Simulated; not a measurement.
# C on Co(0001): change of the work function, part 2 of 4

Aim: the work function of Co(0001) at several coverages of C (fcc site), and the dipole that each adsorbate carries.

Plane-wave DFT, PBE, built-in PAW.

So far: The structure; The clean slab.

## (2) The clean slab (continued)

Site moment by atom:

| atom | site moment (μB) |
| --- | --- |
| Co1 | 1.82 |
| Co2 | 1.76 |
| Co3 | 1.74 |
| Co4 | 1.79 |

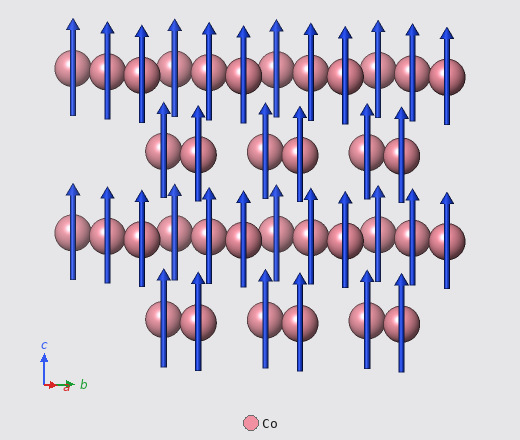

Site moment as arrows, the longest 1.82 μB. Up and down stand for the sign. Arrows give size and sign along the axis of quantisation, drawn up and down the page. 2×3×1 cells are drawn. Some periodic images of atoms are drawn too.

The relaxation took 4 steps and lowered the energy by 0.024 eV; the largest force on the free atoms ends at 0.0066 eV/Å.

The work function of the upper face is 4.93 eV.

## (3) The covered slab, k-mesh 4×4×1, coverage 0.111 ML

System of this step: C/Co(0001). The cell holds 37 atoms: 36 Co and 1 C. Its edges and angles: a = 7.530 Å, b = 7.530 Å, c = 25.519 Å, α = 90.0°, β = 90.0°, γ = 60.0°. Vacuum lies along c.

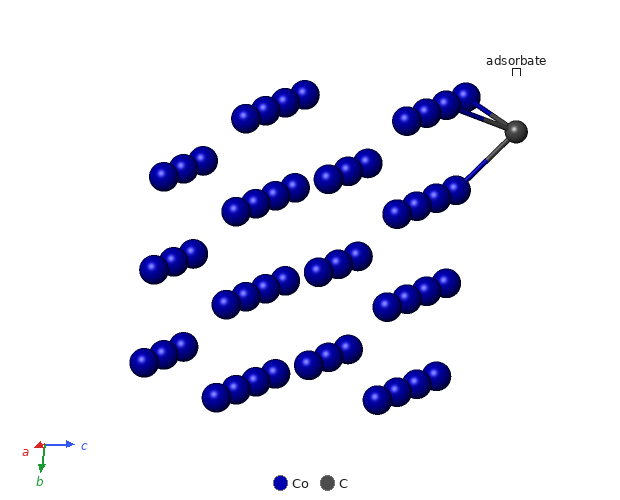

The cell of this step (cobalt blue, carbon dark grey). Bonds to atoms that aren't drawn are left out. Some periodic images of atoms are drawn too.

The clean slab as it ended is repeated in the plane and the adsorbate is set on one face; the cell's size fixes the coverage, and the k-mesh shrinks with it to keep the sampling density about even. Adsorbate and upper layers relax, since the dipole depends on the height.

The input, input.yaml:

```yaml
crystal:
  lattice:
    - [7.53, 0.0, 0.0]
    - [3.765, 6.5211712905, 0.0]
    - [0.0, 0.0, 25.519378803]
  atoms:
    - { symbol: Co, position: [0.2222222222, 0.2222222222, 0.3526731614], spin: 1.82 }
    - { symbol: Co, position: [0.0, 0.0, 0.4324403852], spin: 1.76 }
    - { symbol: Co, position: [0.2222222222, 0.2222222222, 0.5125915177], spin: 1.74 }
    - { symbol: Co, position: [0.0, 0.0, 0.5888247203], spin: 1.79 }
    - { symbol: Co, position: [0.2222222222, 0.5555555556, 0.3526731614], spin: 1.82 }
    - { symbol: Co, position: [0.0, 0.3333333333, 0.4324403852], spin: 1.76 }
    - { symbol: Co, position: [0.2222222222, 0.5555555556, 0.5125915177], spin: 1.74 }
    - { symbol: Co, position: [0.0, 0.3333333333, 0.5888247203], spin: 1.79 }
    - { symbol: Co, position: [0.2222222222, 0.8888888889, 0.3526731614], spin: 1.82 }
    - { symbol: Co, position: [0.0, 0.6666666667, 0.4324403852], spin: 1.76 }
    - { symbol: Co, position: [0.2222222222, 0.8888888889, 0.5125915177], spin: 1.74 }
    - { symbol: Co, position: [0.0, 0.6666666667, 0.5888247203], spin: 1.79 }
    - { symbol: Co, position: [0.5555555556, 0.2222222222, 0.3526731614], spin: 1.82 }
    - { symbol: Co, position: [0.3333333333, 0.0, 0.4324403852], spin: 1.76 }
    - { symbol: Co, position: [0.5555555556, 0.2222222222, 0.5125915177], spin: 1.74 }
    - { symbol: Co, position: [0.3333333333, 0.0, 0.5888247203], spin: 1.79 }
    - { symbol: Co, position: [0.5555555556, 0.5555555556, 0.3526731614], spin: 1.82 }
    - { symbol: Co, position: [0.3333333333, 0.3333333333, 0.4324403852], spin: 1.76 }
    - { symbol: Co, position: [0.5555555556, 0.5555555556, 0.5125915177], spin: 1.74 }
    - { symbol: Co, position: [0.3333333333, 0.3333333333, 0.5888247203], spin: 1.79 }
    - { symbol: Co, position: [0.5555555556, 0.8888888889, 0.3526731614], spin: 1.82 }
    - { symbol: Co, position: [0.3333333333, 0.6666666667, 0.4324403852], spin: 1.76 }
    - { symbol: Co, position: [0.5555555556, 0.8888888889, 0.5125915177], spin: 1.74 }
    - { symbol: Co, position: [0.3333333333, 0.6666666667, 0.5888247203], spin: 1.79 }
    - { symbol: Co, position: [0.8888888889, 0.2222222222, 0.3526731614], spin: 1.82 }
    - { symbol: Co, position: [0.6666666667, 0.0, 0.4324403852], spin: 1.76 }
    - { symbol: Co, position: [0.8888888889, 0.2222222222, 0.5125915177], spin: 1.74 }
    - { symbol: Co, position: [0.6666666667, 0.0, 0.5888247203], spin: 1.79 }
    - { symbol: Co, position: [0.8888888889, 0.5555555556, 0.3526731614], spin: 1.82 }
    - { symbol: Co, position: [0.6666666667, 0.3333333333, 0.4324403852], spin: 1.76 }
    - { symbol: Co, position: [0.8888888889, 0.5555555556, 0.5125915177], spin: 1.74 }
    - { symbol: Co, position: [0.6666666667, 0.3333333333, 0.5888247203], spin: 1.79 }
    - { symbol: Co, position: [0.8888888889, 0.8888888889, 0.3526731614], spin: 1.82 }
    - { symbol: Co, position: [0.6666666667, 0.6666666667, 0.4324403852], spin: 1.76 }
    - { symbol: Co, position: [0.8888888889, 0.8888888889, 0.5125915177], spin: 1.74 }
    - { symbol: Co, position: [0.6666666667, 0.6666666667, 0.5888247203], spin: 1.79 }
    - { symbol: C, position: [0.1111111111, 0.1111111111, 0.6473268386] }
magnetization:
  spin_polarized: true
kpoints:
  mp_grid: { grid: [4, 4, 1] }
hamiltonian:
  xc: pbe
scf:
  occupations: { method: fermi_dirac, width: 0.1 }
  convergence: { dr2_threshold: 1.0e-08 }
efield:
  axis: 3
  dipole_correction: true
  ramp_position: 0.97
  ramp_width: 0.06
relax:
  f_tol: 0.02
  max_steps: 60
  constraints:
    - { sites: [0, 1, 4, 5, 8, 9, 12, 13, 16, 17, 20, 21, 24, 25, 28, 29, 32, 33] }
output:
  write_potential: true
  write_density: true
  volumetric_format: npy
```

Run with:

```
dft run input.yaml --threads 4 --pin off --max-ram 16384MiB --backend cpu --events-out ev --progress --plain --runs-dir out
```

Numbers of over 12 decimals in the logs are rounded to 6 here.

Log:

```text
[...]
Crystal: 37 atoms, lattice volume = 1253.114 Å³
Basis set: ecut = 420 eV, 24541 PW (Γ), exchange–correlation on 108×108×360 points (8 copies of the dense FFT grid, shifted against one another)
Bands: 408, of which v1, the nominal top of the filled ones, is band 308 counted from 1 (307 counted from 0)
Symmetry: 6 space group operations
k-points: 4 of 16 (time reversal used)
[...]
Starting moments: Σ|m| = 63.99 μB on 36 of 37 sites
[...]
SCF iter   1: F=—  HF=-184761.804355 eV  |F-HF|=—  |Δ(HF+E_count)|=         —  Δρ=4.78e-2 (↑1.25e-2 ↓4.78e-2)  dr2=4.95e1  dr2_m=5.27e0  M=62.747 μB ∫|m|=64.977 μB  β_m=1.00  ethr=3.10e-3  p=-0.000 e·Å  D=-1.41e-6 V/Å  ΔV_dip=0.00 eV  dr2_dipole=4.97e-1  V_vac-E_F(+/−)=7.46/7.46 eV  ⟨swp⟩=8.6  Hψ=16173  notcnv=0  defer=311
[...]
SCF iter  18: F=-184777.221638 eV  HF=-184777.221638 eV  |F-HF|=3.20e-10  |Δ(HF+E_count)|=   7.97e-9  Δρ=3.41e-7 (↑2.15e-7 ↓3.41e-7)  dr2=2.16e-9  dr2_m=1.90e-10  M=60.643 μB ∫|m|=66.827 μB  ethr=1.00e-12  p=-0.109 e·Å  D=-1.58e-2 V/Å  ΔV_dip=0.40 eV  dr2_dipole=1.14e-10  V_vac-E_F(+/−)=5.40/4.99 eV  ⟨swp⟩=6.6  Hψ=18954  notcnv=0
SCF 1 converged in 18 iterations: F = -184777.221638 eV  dr2 = 2.16e-9
[...]
relax step   1: F+E_penalty+E_count = -184777.22163772 eV  Δ(F+E_penalty+E_count) = +0.000e0 eV  max|allowed force component| = 4.324e0 eV/Å  Δτ_max = 0.0000 Å  (18 SCF iters, accepted)
[...]
SCF iter  13: F=-184777.932496 eV  HF=-184777.932496 eV  |F-HF|=4.07e-10  |Δ(HF+E_count)|=   2.59e-9  Δρ=3.35e-7 (↑2.01e-7 ↓3.35e-7)  dr2=1.90e-9  dr2_m=1.91e-10  M=60.511 μB ∫|m|=66.482 μB  ethr=1.00e-12  p=-0.086 e·Å  D=-1.24e-2 V/Å  ΔV_dip=0.32 eV  dr2_dipole=6.24e-15  V_vac-E_F(+/−)=5.31/4.99 eV  ⟨swp⟩=5.4  Hψ=18960  notcnv=0
SCF 2 converged in 13 iterations: F = -184777.932496 eV  dr2 = 1.90e-9
[...]
relax step   2: F+E_penalty+E_count = -184777.93249579 eV  Δ(F+E_penalty+E_count) = -7.109e-1 eV  max|allowed force component| = 3.362e0 eV/Å  Δτ_max = 0.1619 Å  (13 SCF iters, accepted)
SCF iter   1: F=—  HF=-184778.105301 eV  |F-HF|=—  |Δ(HF+E_count)|=         —  Δρ=6.79e-3 (↑6.05e-3 ↓6.79e-3)  dr2=7.60e-1  dr2_m=3.15e-1  M=60.188 μB ∫|m|=66.173 μB  β_m=1.00  ethr=9.40e-4  p=-0.086 e·Å  D=-1.24e-2 V/Å  ΔV_dip=0.32 eV  dr2_dipole=6.55e-3  V_vac-E_F(+/−)=5.30/4.98 eV  ⟨swp⟩=6.2  Hψ=8886  notcnv=0  defer=366
[...]
SCF iter  14: F=-184778.130072 eV  HF=-184778.130072 eV  |F-HF|=1.18e-8  |Δ(HF+E_count)|=   4.99e-8  Δρ=3.64e-7 (↑2.79e-7 ↓3.64e-7)  dr2=3.73e-9  dr2_m=2.13e-10  M=60.162 μB ∫|m|=66.168 μB  ethr=1.00e-12  p=-0.092 e·Å  D=-1.33e-2 V/Å  ΔV_dip=0.34 eV  dr2_dipole=4.31e-11  V_vac-E_F(+/−)=5.31/4.98 eV  ⟨swp⟩=5.9  Hψ=18942  notcnv=0
SCF 3 converged in 14 iterations: F = -184778.130072 eV  dr2 = 3.73e-9
relax step   3: F+E_penalty+E_count = -184778.13007162 eV  Δ(F+E_penalty+E_count) = -1.976e-1 eV  max|allowed force component| = 2.094e0 eV/Å  Δτ_max = 0.2000 Å  (14 SCF iters, accepted)
[...]
relax step   4: F+E_penalty+E_count = -184778.44163448 eV  Δ(F+E_penalty+E_count) = -3.116e-1 eV  max|allowed force component| = 8.497e-1 eV/Å  Δτ_max = 0.1947 Å  (15 SCF iters, accepted)
[...]
relax step   5: F+E_penalty+E_count = -184778.51913550 eV  Δ(F+E_penalty+E_count) = -7.750e-2 eV  max|allowed force component| = 7.369e-2 eV/Å  Δτ_max = 0.0757 Å  (13 SCF iters, accepted)
SCF iter   1: F=—  HF=-184778.520221 eV  |F-HF|=—  |Δ(HF+E_count)|=         —  Δρ=4.46e-4 (↑4.14e-4 ↓4.46e-4)  dr2=1.58e-3  dr2_m=1.79e-3  M=60.048 μB ∫|m|=65.885 μB  β_m=1.00  ethr=3.51e-6  p=-0.050 e·Å  D=-7.27e-3 V/Å  ΔV_dip=0.19 eV  dr2_dipole=9.72e-5  V_vac-E_F(+/−)=5.17/4.98 eV  ⟨swp⟩=3.4  Hψ=6253  notcnv=0  defer=398
[...]
SCF iter  12: F=-184778.520084 eV  HF=-184778.520084 eV  |F-HF|=2.65e-9  |Δ(HF+E_count)|=   6.46e-9  Δρ=4.19e-7 (↑9.20e-8 ↓4.19e-7)  dr2=2.52e-9  dr2_m=5.72e-10  M=60.052 μB ∫|m|=65.887 μB  ethr=1.00e-12  p=-0.050 e·Å  D=-7.19e-3 V/Å  ΔV_dip=0.18 eV  dr2_dipole=6.75e-11  V_vac-E_F(+/−)=5.16/4.98 eV  ⟨swp⟩=6.5  Hψ=16893  notcnv=0
SCF 6 converged in 12 iterations: F = -184778.520084 eV  dr2 = 2.52e-9
relax step   6: F+E_penalty+E_count = -184778.52008444 eV  Δ(F+E_penalty+E_count) = -9.489e-4 eV  max|allowed force component| = 1.560e-2 eV/Å  Δτ_max = 0.0080 Å  (12 SCF iters, accepted)
NSCF: frozen V_eff on 4 k-points
[...]
SCF converged after 12 iterations
Magnetization: 60.0521 μB (338.0260 up, 277.9740 down)
Absolute magnetization: 65.9049 μB (∫|ρ↑−ρ↓|, with the PAW one-centre terms)
[...]
Per-site moments (μB) at R_I (Å): [(1.825376, 1.030734), (1.755525, 1.026371), (1.787578, 0.995736), (1.118516, 0.736128), (1.829729, 1.030734), (1.755525, 1.026371), (1.738114, 0.998732), (1.118516, 0.736128), (1.825376, 1.030734), (1.751396, 1.026829), (1.787578, 0.995736), (1.784644, 0.999331), (1.829729, 1.030734), (1.755525, 1.026371), (1.738114, 0.998732), (1.118516, 0.736128), (1.829729, 1.030734), (1.756347,  [...]
Free energy (F): -184778.520084 eV
[...]
Internal energy: -184777.219105 eV  (E = F + TS)
E sigma→0 (E₀):  -184777.869595 eV
Entropy (-TS):   -1.300980 eV (-35.162 meV/atom)
Fermi energy:    2.512662 eV
Dipole field:    D = -0.007183 V/Å  (p = -0.049744 e·Å, saw-weighted, corrected)
Work function:   Φ+ = 5.1647 eV   Φ− = 4.9813 eV
[...]
--- Forces (eV/Å), atoms counted from 1 ---
  atom   1  Co    -0.00322652    -0.00186283     0.48449250
  atom   2  Co     0.02316390     0.01337368    -0.45094600
  atom   3  Co    -0.00526641    -0.00304057     0.00299658
  atom   4  Co    -0.00637554    -0.00368092    -0.00170151
  atom   5  Co     0.00340349    -0.00196500     0.44494114
  atom   6  Co    -0.00000000    -0.02674736    -0.45094600
  atom   7  Co    -0.00028384     0.00016388     0.00097284
  atom   8  Co     0.00000000     0.00736184    -0.00170151
  atom   9  Co     0.00000000     0.00372566     0.48449250
  atom  10  Co    -0.01075629     0.00621015    -0.47767042
  atom  11  Co    -0.00000000     0.00608113     0.00299658
  atom  12  Co    -0.00096117     0.00055493     0.00486687
  atom  13  Co     0.00000000     0.00393001     0.44494114
  atom  14  Co    -0.02316390     0.01337368    -0.45094600
  atom  15  Co     0.00000000    -0.00032775     0.00097284
  atom  16  Co     0.00637554    -0.00368092    -0.00170151
  atom  17  Co    -0.00340349    -0.00196500     0.44494114
  atom  18  Co    -0.02775986    -0.01602716    -0.46837827
  atom  19  Co     0.00028384     0.00016388     0.00097284
  atom  20  Co     0.00401106     0.00231579    -0.00715483
  atom  21  Co    -0.00961094     0.00554888     0.47864949
  atom  22  Co    -0.00000000     0.03205432    -0.46837827
  atom  23  Co    -0.00526721     0.00304103    -0.00588040
  atom  24  Co     0.00000000    -0.00463157    -0.00715483
  atom  25  Co     0.00322652    -0.00186283     0.48449250
  atom  26  Co    -0.00000000    -0.01242029    -0.47767042
  atom  27  Co     0.00526641    -0.00304057     0.00299658
  atom  28  Co    -0.00000000    -0.00110987     0.00486687
  atom  29  Co     0.00000000    -0.01109776     0.47864949
  atom  30  Co     0.02775986    -0.01602716    -0.46837827
  atom  31  Co     0.00000000    -0.00608206    -0.00588040
  atom  32  Co    -0.00401106     0.00231579    -0.00715483
  atom  33  Co     0.00961094     0.00554888     0.47864949
  atom  34  Co     0.01075629     0.00621015    -0.47767042
  atom  35  Co     0.00526721     0.00304103    -0.00588040
  atom  36  Co     0.00096117     0.00055493     0.00486687
  atom  37  C      0.00000000    -0.00000000    -0.01559508
  max |Σ_I F_I| component: 3.11e-5 eV/Å
--- Band table (eV; the first three rows and the last of 8) ---
  k-point 0 ↑: bands = [... 304 lower, 1.3403, 1.3425, 1.3425, 1.3554, 1.3554, 1.3696, 1.3731, 1.3936, ... 96 higher]
  k-point 1 ↑: bands = [... 304 lower, 1.3427, 1.3624, 1.3720, 1.3762, 1.3883, 1.4120, 1.4328, 1.4462, ... 96 higher]
  k-point 2 ↑: bands = [... 304 lower, 1.3913, 1.4042, 1.4277, 1.4316, 1.4332, 1.4496, 1.4587, 1.4605, ... 96 higher]
  k-point 3 ↓: bands = [... 304 lower, 3.3235, 3.3317, 3.3543, 3.3637, 3.3704, 3.3988, 3.4051, 3.4165, ... 96 higher]
--- Relaxed structure (6 steps of the walk, 6 accepted, 0 SCFs on fresh bases) ---
  F+E_penalty+E_count = -184778.52008444 eV   max|allowed force component| = 1.560e-2 eV/Å
  atoms:
    - { symbol: Co, position: [0.222222, 0.222222, 0.352673] }
    - { symbol: Co, position: [1.1111101403313757e-11, 1.1111101403313758e-11, 0.432440] }
    - { symbol: Co, position: [0.222322, 0.222322, 0.512865] }
    - { symbol: Co, position: [-0.00293074, -0.00293074, 0.592291] }
    - { symbol: Co, position: [0.222222, 0.555556, 0.352673] }
    - { symbol: Co, position: [1.1111084274872951e-11, 0.333333, 0.432440] }
    - { symbol: Co, position: [0.222485, 0.555424, 0.511940] }
    - { symbol: Co, position: [-0.00293074, 0.339195, 0.592291] }
    - { symbol: Co, position: [0.222222, 0.888889, 0.352673] }
    - { symbol: Co, position: [-2.2222279572048365e-11, 0.666667, 0.432440] }
    - { symbol: Co, position: [0.222322, 0.888689, 0.512865] }
    - { symbol: Co, position: [8.120148742846167e-5, 0.666626, 0.587981] }
    - { symbol: Co, position: [0.555556, 0.222222, 0.352673] }
    - { symbol: Co, position: [0.333333, 1.1111101403313758e-11, 0.432440] }
    - { symbol: Co, position: [0.555424, 0.222485, 0.511940] }
    - { symbol: Co, position: [0.339195, -0.00293074, 0.592291] }
    - { symbol: Co, position: [0.555556, 0.555556, 0.352673] }
    - { symbol: Co, position: [0.333333, 0.333333, 0.432440] }
    - { symbol: Co, position: [0.555424, 0.555424, 0.511940] }
    - { symbol: Co, position: [0.334346, 0.334346, 0.588161] }
    - { symbol: Co, position: [0.555556, 0.888889, 0.352673] }
    - { symbol: Co, position: [0.333333, 0.666667, 0.432440] }
    - { symbol: Co, position: [0.555361, 0.888986, 0.511734] }
    - { symbol: Co, position: [0.334346, 0.664641, 0.588161] }
    - { symbol: Co, position: [0.888889, 0.222222, 0.352673] }
    - { symbol: Co, position: [0.666667, -2.2222234688031943e-11, 0.432440] }
    - { symbol: Co, position: [0.888689, 0.222322, 0.512865] }
    - { symbol: Co, position: [0.666626, 8.120148742842238e-5, 0.587981] }
    - { symbol: Co, position: [0.888889, 0.555556, 0.352673] }
    - { symbol: Co, position: [0.666667, 0.333333, 0.432440] }
    - { symbol: Co, position: [0.888986, 0.555361, 0.511734] }
    - { symbol: Co, position: [0.664641, 0.334346, 0.588161] }
    - { symbol: Co, position: [0.888889, 0.888889, 0.352673] }
    - { symbol: Co, position: [0.666667, 0.666667, 0.432440] }
    - { symbol: Co, position: [0.888986, 0.888986, 0.511734] }
    - { symbol: Co, position: [0.666626, 0.666626, 0.587981] }
    - { symbol: C, position: [0.111111, 0.111111, 0.630931] }
```

Run time: 32 min. Hardware: 4 threads of Arm Neoverse V1, shared host; peak memory 9.9 GiB; 2.1 h of CPU time.

Step by step:

| step | energy less that of the first step (eV) | largest force component (eV/Å) |
| --- | --- | --- |
| 1 | 0.0000 | 4.3243 |
| 2 | -0.7109 | 3.3615 |
| 3 | -0.9084 | 2.0937 |
| 4 | -1.2200 | 0.8497 |
| 5 | -1.2975 | 0.0737 |
| 6 | -1.2984 | 0.0156 |

The run keeps the 6 symmetry operations that it works with, so distortions that break them were not tested.

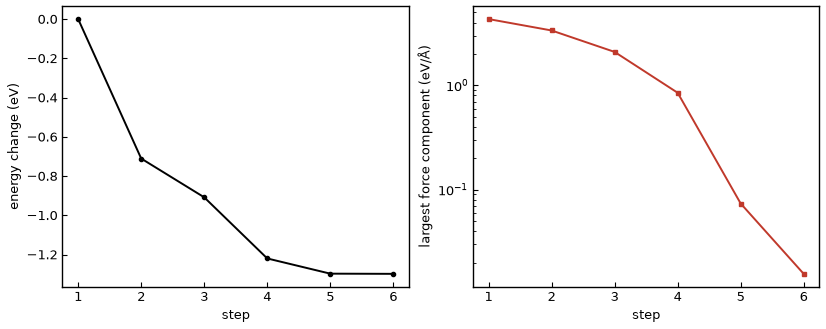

Energy and largest force along the relaxation.

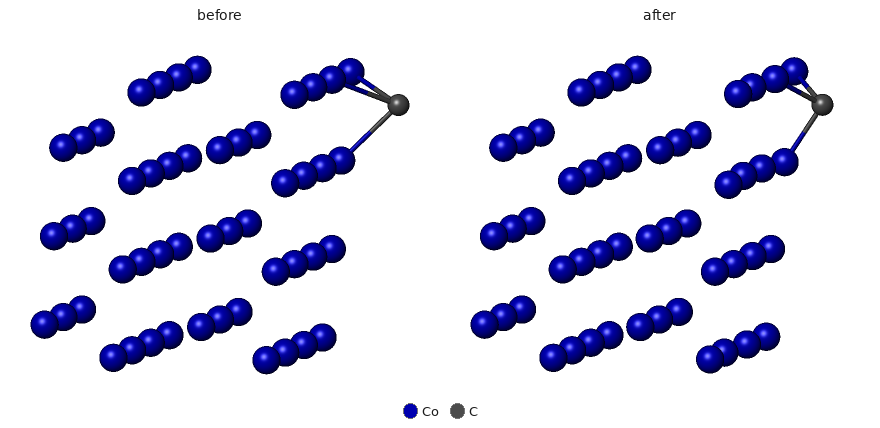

The structure before and after the relaxation, drawn at the same scale. Bonds to atoms that aren't drawn are left out.

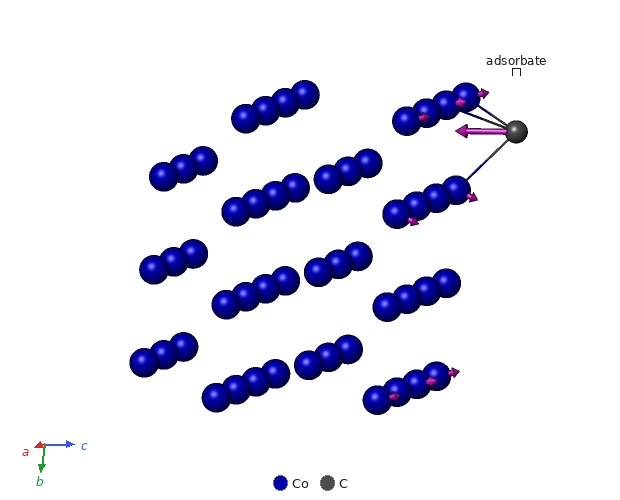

Displacements in the relaxation, exaggerated; the longest in the cell stands for 0.42 Å. Bonds to atoms that aren't drawn are left out. Some periodic images of atoms are drawn too.

The atoms that moved most (Å):

| atom | dx | dy | dz | length |
| --- | --- | --- | --- | --- |
| C37 | 0.000 | 0.000 | -0.418 | 0.418 |
| Co4 | -0.033 | -0.019 | 0.088 | 0.096 |
| Co8 | 0.000 | 0.038 | 0.088 | 0.096 |
| Co16 | 0.033 | -0.019 | 0.088 | 0.096 |
| Co35 | 0.001 | 0.001 | -0.022 | 0.022 |
| Co31 | 0.000 | -0.001 | -0.022 | 0.022 |
| Co23 | -0.001 | 0.001 | -0.022 | 0.022 |
| Co36 | 0.000 | 0.000 | -0.022 | 0.022 |

The relaxed structure:

```xyz
37
Lattice="7.5300 0.0000 0.0000 3.7650 6.5212 0.0000 0.0000 0.0000 25.5194" Properties=species:S:1:pos:R:3
Co    2.5100    1.4491    9.0000
Co    0.0000    0.0000   11.0356
Co    2.5111    1.4498   13.0880
Co   -0.0331   -0.0191   15.1149
Co    3.7650    3.6229    9.0000
Co    1.2550    2.1737   11.0356
Co    3.7665    3.6220   13.0644
Co    1.2550    2.2119   15.1149
Co    5.0200    5.7966    9.0000
Co    2.5100    4.3474   11.0356
Co    5.0200    5.7953   13.0880
Co    2.5105    4.3472   15.0049
Co    5.0200    1.4491    9.0000
Co    2.5100    0.0000   11.0356
Co    5.0200    1.4509   13.0644
Co    2.5431   -0.0191   15.1149
Co    6.2750    3.6229    9.0000
Co    3.7650    2.1737   11.0356
Co    6.2735    3.6220   13.0644
Co    3.7764    2.1803   15.0095
Co    7.5300    5.7966    9.0000
Co    5.0200    4.3474   11.0356
Co    7.5289    5.7972   13.0591
Co    5.0200    4.3342   15.0095
Co    7.5300    1.4491    9.0000
Co    5.0200    0.0000   11.0356
Co    7.5289    1.4498   13.0880
Co    5.0200    0.0005   15.0049
Co    8.7850    3.6229    9.0000
Co    6.2750    2.1737   11.0356
Co    8.7850    3.6216   13.0591
Co    6.2636    2.1803   15.0095
Co   10.0400    5.7966    9.0000
Co    7.5300    4.3474   11.0356
Co   10.0411    5.7972   13.0591
Co    7.5295    4.3472   15.0049
C     1.2550    0.7246   16.1010
```

This step gave:

| Item | Value |
| --- | --- |
| energy at zero smearing | -184777.8696 eV |
| total moment | 60.05 μB |
| work function, upper face | 5.165 eV |
| work function, lower face | 4.981 eV |
| dipole along the normal | -0.04974 e·Å |
| step between the vacuum levels | 0.1833 eV |

(Part 2 of 4 ends here.)

[Logs are printed without paths, hosts, clocks, repeated set-up lines and the standing remarks that a program may print on its own settings, such as how far it seeks lower states.]

[Hosts, paths, dates, database ids (printed as entryN), source tags and the programs' standing remarks are cut or masked in the printed files.]

[Maps of the electrostatic potential energy from the program leave out the sawtooth potential of an applied field or a dipole correction, so their vacuum need not be flat; planar profiles and work functions include it.]
